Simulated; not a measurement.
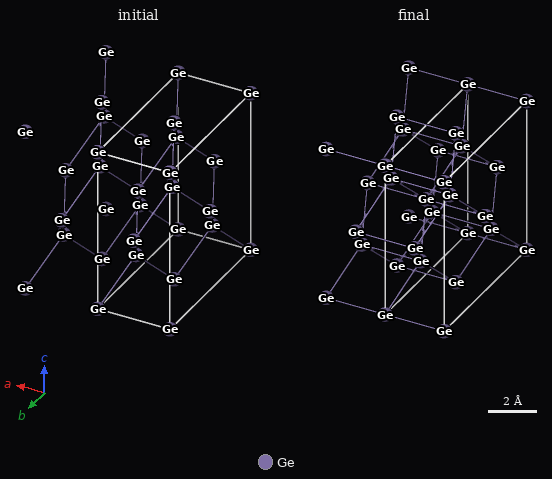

The structure of crystalline Ge (a generated structure, set up in Fddd) (coarse preliminary run) before (left) and after (right) a relaxation, at one scale.

The picture is a ball-and-stick view of the conventional cell (4 times the calculation's cell), repeated 2 × 1 × 1 with one cell outlined, seen from a free direction. Lengths and directions refer to the drawn axes.

Theory: DFT PBE, scalar-relativistic, plane waves, PAW.

Input
```yaml
crystal:
  lattice:
    - [0.0, 3.60445875, 3.89305903]
    - [1.73031097, 0.0, 3.89305903]
    - [1.73031097, 3.60445875, 0.0]
  atoms:
    - { symbol: Ge, position: [0.25, 0.25, 0.25] }
    - { symbol: Ge, position: [0.0, 0.0, 0.0] }
basis:
  ecutwfc: 420
kpoints:
  mp_grid: { grid: [6, 6, 6] }
hamiltonian:
  xc: pbe
scf:
  occupations: { method: gaussian, width: 0.1 }
  lower_state_search: "off"
output:
  forces: true
  stress: true
  eigenvalues: true
relax:
  adjacent_minimum: "off"
  f_tol: 0.04
  max_steps: 70
  cell: { stress_tol: 0.4 }
```

Command:
```bash
dft run input.yaml --threads 1 --pin off --max-ram 2560MiB --backend cpu --events-out ev --progress --plain --runs-dir out
```

What changed between the two?

The atoms keep their places relative to the cell (all moves are under 0.005 Å). Cell: a 3.461 → 2.821 Å (−18.5 %), b 7.209 → 7.377 Å (+2.3 %), c 7.786 → 7.395 Å (−5.0 %). Volume −20.8 %. Among the contacts that change: Ge1–Ge1 3.461 → 2.821 Å, Ge1–Ge2 2.790 → 2.705 Å. Bond angles that change, for instance: Ge2–Ge1–Ge2 143.9° → 149.8°, Ge2–Ge1–Ge2 99.5° → 94.0°, Ge2–Ge1–Ge2 91.5° → 93.8°. The space group (tolerance 0.01 Å) goes from Fddd (No. 70) to I4_1/amd (No. 141). The energy falls by 0.361 eV per cell of the calculation in 7 accepted moves (9 points after the start). All forces vanish by symmetry, so only the cell relaxes. Pressure: −7.56 GPa at the start and 0.06 GPa at the end. The line search rejected the trial step at point 6 of the run, counted from 0. At 1 point the geometry stayed and the basis and grid were re-selected for the new cell (energy shift of 1.4 meV per cell of the calculation at most each time).

Time and hardware: the PBE cell relaxation behind this (2 atoms in its input) took 59 s (wall time) on one thread of Intel Xeon at 2.5 GHz (Skylake/Cascade Lake), with a peak memory of 0.37 GiB. The host was shared, so the time is rough. The program was a development build.
